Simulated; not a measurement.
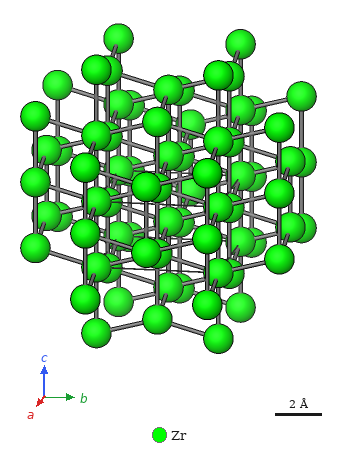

A crystal of Zr (built on the beta-tin_141 type), before the relaxation. The picture is a ball-and-stick view of the conventional cell (2 times the calculation's cell), repeated 1 × 1 × 2 with one cell outlined, seen slightly off an axis. Lengths and directions refer to the drawn axes.

Case: beta-tin type (I4_1/amd, No. 141).

All numbers below come from DFT PBEsol, scalar-relativistic, plane waves, PAW.

Input
```yaml
crystal:
  lattice:
    - [-2.7391805052, 2.7391805052, 1.504504031]
    - [2.7391805052, -2.7391805052, 1.504504031]
    - [2.7391805052, 2.7391805052, -1.504504031]
  atoms:
    - { symbol: Zr, position: [0.0, 0.0, 0.0] }
    - { symbol: Zr, position: [0.75, 0.25, 0.5] }
basis:
  ecutwfc: 420
kpoints:
  mp_grid: { grid: [20, 20, 20] }
hamiltonian:
  xc: pbesol
scf:
  occupations: { method: gaussian, width: 0.1 }
output:
  forces: true
  stress: true
  eigenvalues: true
relax:
  adjacent_minimum: "off"
  f_tol: 0.01
  max_steps: 80
  cell: { stress_tol: 0.05 }
```

Q: What does the optimiser find from here?

A: No atom moves by more than 0.005 Å relative to the cell. The volume changes by −0.4 %, with a = b 5.478 → 5.456 Å (−0.4 %), c 3.009 → 3.023 Å (+0.5 %). Some distances before and after: Zr1–Zr1 3.009 → 3.023 Å, Zr1–Zr2 2.841 → 2.831 Å. The space group stays I4_1/amd (No. 141). Over 3 accepted moves (4 points after the start) the energy falls by 0.3 meV per atom. All forces vanish by symmetry, so only the cell relaxes. The pressure goes from −0.31 to 0.00 GPa. At 1 point the geometry stayed and the basis and grid were re-selected for the new cell (energy shift of less than 0.05 meV per atom at most each time). The run took roughly 2.3 core-minutes on a shared host.

History of the run:

| step | E − E(0), meV/atom | pressure, GPa | volume, Å³/atom | note |
| --- | --- | --- | --- | --- |
| 0 | 0.00 | -0.31 | 22.577 |  |
| 1 | -0.24 | 0.31 | 22.414 |  |
| 2 | -0.33 | 0.04 | 22.484 |  |
| 3 | -0.34 | 0.00 | 22.496 |  |
| 4 | -0.33 | 0.00 | 22.496 | same geometry, new basis |

Final geometry:

```
CELL_PARAMETERS angstrom
-2.72779 2.72779 1.51162
2.72779 -2.72779 1.51162
2.72779 2.72779 -1.51162
ATOMIC_POSITIONS crystal
Zr 0.00000 0.00000 0.00000
Zr 0.75000 0.25000 0.50000
```
